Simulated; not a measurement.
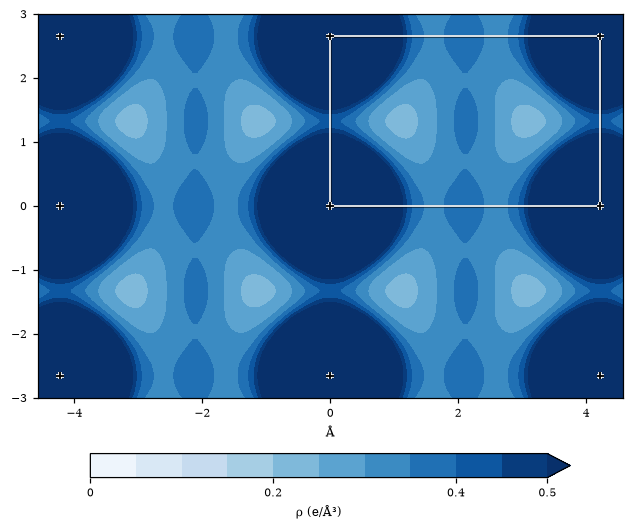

The valence electron density on a plane through atoms (crosses mark nuclei in the plane).

The calculation used an electronic-structure code, DFT, PBEsol, plane waves (420 eV) with PAW, scalar-relativistic.

Candidates:
A. Na, a = 3.67 Å, b = 12.57 Å, c = 3.76 Å, α = 90.00°, β = 118.77°, γ = 90.00°. Space group C2/c; set up as Na, beta-Sn type; a generated structure, not necessarily the stable one; changed on purpose from its base cell (volume × 1.04).
B. Ru, a = 4.22 Å, b = 4.22 Å, c = 2.65 Å, α = 90.00°, β = 90.00°, γ = 120.00°. Space group P6/mmm; set up as Ru, omega (AlB2-type); a generated structure, not necessarily the stable one; a base cell at its own volume; computed without spin polarisation.

Question: Which system is this?

Answer: Candidate B: Ru on the (100) plane of the conventional cell, which holds Ru. Ru–Ru (2.65 Å): ρ is about 0.41 e/Å³ halfway.

Run times: of two timed runs behind this (PBEsol equation of state; inputs of 2 to 3 atoms), the shorter took 4 s of wall time and the longer 14 s, on 2 threads of Arm Neoverse V1. The hosts were shared, so the times are rough. The program was a development build.
